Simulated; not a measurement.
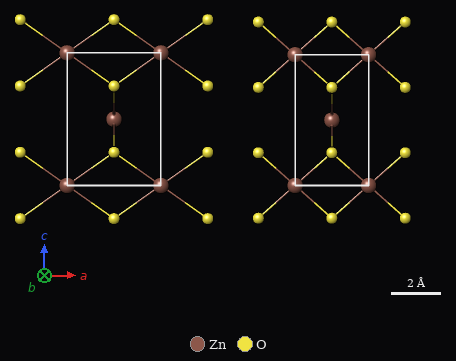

Two geometries of crystalline ZnO (a generated structure, set up in P4_2/mmc) (coarse preliminary run), drawn at one scale. One is the start of a relaxation, the other its converged end. The picture is a ball-and-stick view of the cell of the calculation, seen along the b axis.

The calculation used DFT PBE, scalar-relativistic, plane waves, PAW. (plane-wave cutoff 420 eV; k-point mesh 4 × 4 × 4; occupations gaussian; smearing width 0.1 eV; no spin polarisation; cell and atoms relaxed; force threshold 0.04 eV/Å; at most 70 steps)

Which geometry has the lower energy?

Answer. The right one is the relaxed one. After 7 accepted moves (9 points after the start) the energy has fallen by 841 meV per atom. All forces vanish by symmetry, so only the cell relaxes. The pressure goes from −17.58 to −0.01 GPa. At 2 points the geometry stayed and the basis and grid were re-selected for the new cell (energy shift of 4.9 meV per atom at most each time). The atoms keep their places relative to the cell (all moves are under 0.005 Å). The volume changes by −39.5 %, with a = b 3.873 → 3.033 Å (−21.7 %), c 5.477 → 5.400 Å (−1.4 %). Among the contacts that change: O–Zn 2.372 → 2.030 Å. Among the angles between lasting bonds that change: O–Zn–O 70.5° → 83.3°, O–Zn–O 109.5° → 96.7°, Zn–O–Zn 109.5° → 96.7°. The space group stays P4_2/mmc (No. 131). The run took 21 s on 1 thread of Arm Neoverse V2 (shared host), peak memory 0.34 GiB.

Limits of the set-up: the k-point mesh may be coarse for a cell with partly filled bands.
